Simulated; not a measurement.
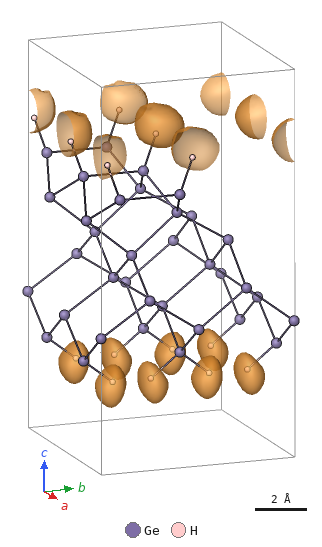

Figure 1: Ge2H (slab). Isosurface of the ELF at 0.9 (orange), seen slightly off an axis. Core shells and regions of very low density are left out. Sticks mark near contacts.

Relaxed with some atoms or directions held in place (force components of up to 0.4 eV/Å remain).

All numbers below come from an electronic-structure code, DFT PBE, scalar-relativistic, plane waves, PAW.

In a PAW calculation such maps are meaningful between the atoms, not at the nuclei.

What do the ELF domains correspond to?

At this value the surface marks out twelve regions around hydrogen nuclei, counted in one cell of 36 atoms. Counts are for one cell; the picture repeats the cell along the surface. Profiles from the grid: Ge–H (1.56 Å): the ELF climbs to about 1 towards the hydrogen. Ge–Ge (2.46 Å): the ELF peaks at about 0.75 between the atoms, as expected for localised, covalent bonding.

Metal or insulator at this level of theory?

It is gapped, with a Kohn–Sham gap of 0.93 eV on the k-point mesh (the band edges may lie off the mesh, which would make the gap smaller).

Timing: the PBE relaxation behind this (36 atoms in its input) took 4.5 min (wall time) on 12 threads of Arm Neoverse N1, with a peak memory of 14 GiB. The command was `dft run input.yaml --threads 12 --pin off --max-ram 24576MiB --backend cpu --events-out ev --progress --plain --runs-dir out`. The host was shared with other jobs. The program was a development build.
